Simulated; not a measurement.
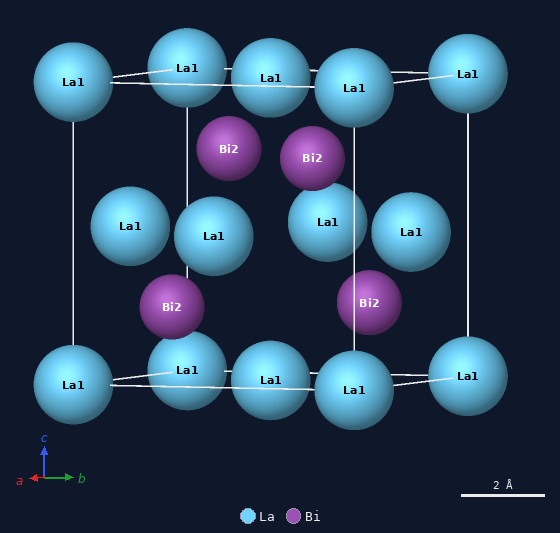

This is a crystal of LaBi (built on the zincblende type) at its r2SCAN-relaxed geometry. A spheres-only model of the conventional cell (4 times the calculation's cell), seen from a free direction. Lengths and directions refer to the drawn axes.

Method: DFT, PBE, plane waves, PAW. Settings: plane-wave cutoff 420 eV; k-point mesh 6 × 6 × 6; occupations fermi dirac; smearing width 0.02 eV; no spin polarisation.

Change: The cell is strained by +6.6 % along b and −4.0 % across it (volume −1.7 %). The atoms and the free axis were relaxed with r2SCAN under that strain, and this is a single point on that geometry.

Input
```yaml
crystal:
  lattice:
    - [0.0, 3.5462599562, 3.9384634516]
    - [3.5462599562, 0.0, 3.9384634516]
    - [3.5462599562, 3.5462599562, 0.0]
  atoms:
    - { symbol: La, position: [0.0, 0.0, 0.0] }
    - { symbol: Bi, position: [0.25, 0.25, 0.25] }
kpoints:
  mp_grid: { grid: [6, 6, 6] }
  band_path:
    path:
      - [0.0, 0.0, 0.0]
      - [-0.5, -0.5, 0.0]
      - [-0.375, -0.375, 0.25]
      - [-0.375, 0.0, 0.375]
      - [0.0, 0.0, 0.5]
      - [-0.5, -0.25, 0.25]
    npoints: 1
hamiltonian:
  xc: pbe
scf:
  occupations: { method: fermi_dirac, width: 0.02 }
  n_extra_bands: 4
output:
  forces: true
  stress: true
  eigenvalues: true
```

Command:
```bash
dft run input.yaml --threads 2 --pin off --max-ram 2211MiB --backend cpu --events-out ev --progress --plain --runs-dir out
```

Question: What does the calculation give for the changed structure?

Answer: Energy change: +4.4 meV per atom. Pressure: 0.2 GPa before, 0.6 GPa after. The principal stresses (compression positive) are 0.4 GPa along b and 0.6 GPa across it. All forces vanish by symmetry. Some distances before and after: Bi–La 3.199 → 3.188 Å. The space group (tolerance 0.01 Å) goes from F-43m (No. 216) to I-4m2 (No. 119).

The changed structure in the same view:

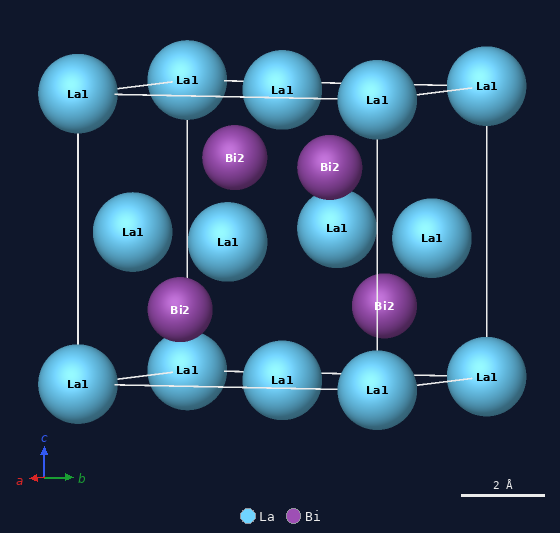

Time and hardware: of two timed runs behind this (PBE single point; inputs of 2 atoms), the shorter needed 1.6 s of wall time and the longer 2.5 s, on 2 threads (processor not recorded). The program was a development build.
